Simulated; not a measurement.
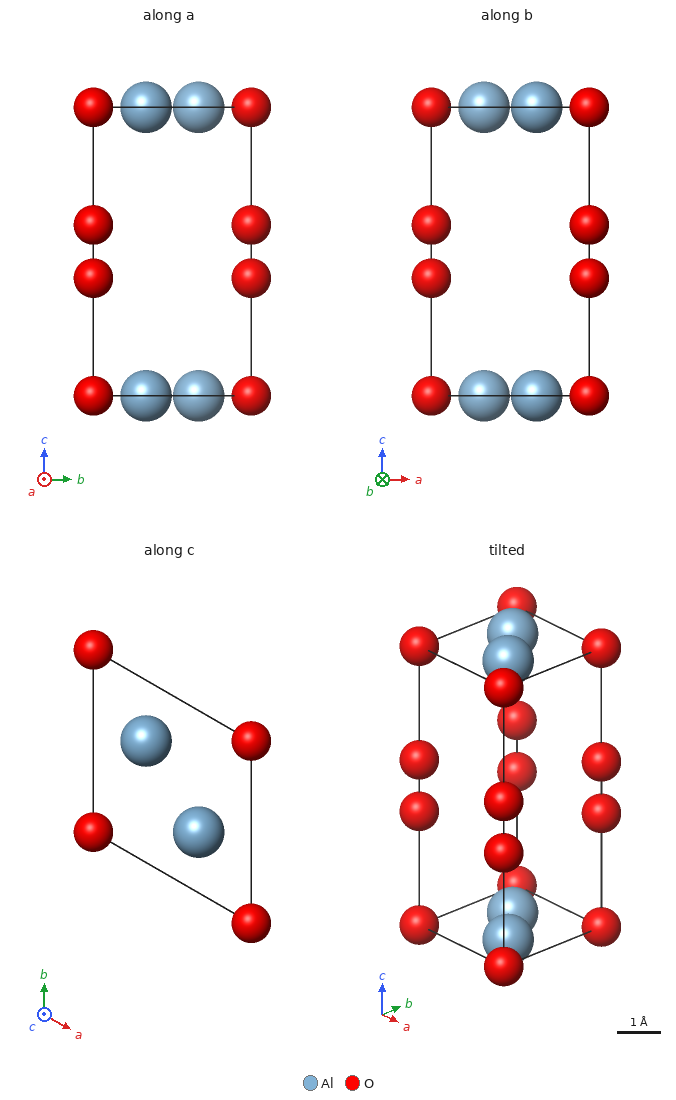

Spheres-only representation of a periodic structure, projected along the a axis, along the b axis, along the c axis and slightly off an axis. The conventional unit cell is drawn as a box.

Lattice parameters: a = 4.2898 Å, b = 4.2898 Å, c = 6.7887 Å, α = 90.000°, β = 90.000°, γ = 120.000°.

Express the structure as a CIF in P1 with every atom of the cell, with free fractional coordinates to two decimals.

Answer.
```cif
data_structure
_symmetry_space_group_name_H-M 'P 1'
_symmetry_Int_Tables_number 1
_cell_length_a 4.2898
_cell_length_b 4.2898
_cell_length_c 6.7887
_cell_angle_alpha 90.000
_cell_angle_beta 90.000
_cell_angle_gamma 120.000
_cell_volume 108.19
loop_
_atom_site_label
_atom_site_type_symbol
_atom_site_fract_x
_atom_site_fract_y
_atom_site_fract_z
_atom_site_occupancy
Al1 Al 0.3333 0.6667 0.00 1
Al2 Al 0.6667 0.3333 0.00 1
O1 O 0.00 0.00 0.41 1
O2 O 0.00 0.00 0.59 1
O3 O 0.00 0.00 0.00 1
```

The model was built from a random cell made by a generator, so it need not be a real form of the compound. Earlier steps of the study may have refined or changed the cell and positions. The program was used for an electronic-structure calculation on it.

The PBE single point behind this (5 atoms in its input) took 7.7 s (wall time) on one thread of Arm Neoverse V2, with a peak memory of 0.37 GiB. The command was `dft run input.yaml --threads 1 --pin off --max-ram 2048MiB --backend cpu --events-out ev --progress --plain --runs-dir out`. The host was shared with other jobs. The program was a development build.
